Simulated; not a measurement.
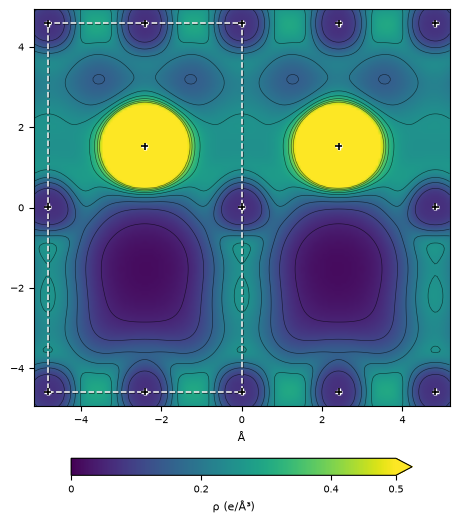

The valence charge density (pseudo) on a plane through atoms (crosses mark nuclei in the plane).

Theory: DFT PBE, scalar-relativistic, plane waves, PAW.

Candidates:
A. SnSe, a = 3.22 Å, b = 3.22 Å, c = 5.75 Å, α = 90.00°, β = 90.00°, γ = 120.00°. Space group P6/mmm; a structure generated by program, which may or may not match a known phase.
B. Al5W, a = 5.30 Å, b = 5.30 Å, c = 4.82 Å, α = 90.00°, β = 90.00°, γ = 120.00°. Space group P-6m2; a structure generated by program, which may or may not match a known phase; computed without spin polarisation.
C. NbTe8Mo3, a = 3.55 Å, b = 3.55 Å, c = 31.42 Å, α = 90.00°, β = 90.00°, γ = 120.00°. Space group P-3m1; a structure generated by program, which may or may not match a known phase; computed without spin polarisation.

Q: Which candidate gave the map?

A: Candidate B: Al5W on the (110) plane of the conventional cell, which holds Al and W. Al–Al (2.41 Å): ρ at the midpoint is about 0.3 e/Å³. Al–W (2.85 Å): ρ is about 0.29 e/Å³ halfway.

Cost: 3 timed runs behind this (PBE cell relaxation; inputs of 2 to 12 atoms) took 30 s to 2.7 min of wall time each, on 1 to 4 threads of Intel Xeon 6975P-C (Granite Rapids) or Intel Xeon Platinum 8259CL (Skylake/Cascade Lake). The hosts were shared, so the times are rough. The program was a development build.
